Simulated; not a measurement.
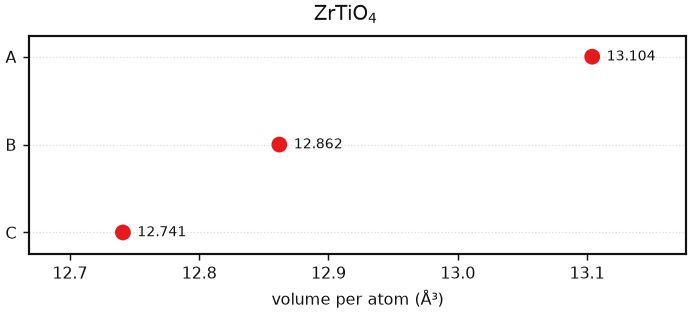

The plot gives the computed volume per atom by functional for ZrTiO₄. The labels are replaced by letters. In alphabetical order the cases are: PBE; PBEsol; r2SCAN.

Method: relaxed lattice of one prototype by several density functionals, zero stress, symmetry kept, spin-unpolarised plane waves.

- prototype: anatase host
- atoms in cell: 6
- periodic directions: 3

### Which letter stands for which functional?

A: PBE (13.1 Å³); B: r2SCAN (12.9 Å³); C: PBEsol (12.7 Å³).

Time and hardware: 3 timed runs behind this (inputs of 6 atoms) took 27 to 33 s of wall time each, on 4 threads of Arm Neoverse V2. The machines were shared with other jobs. The program was a development build.
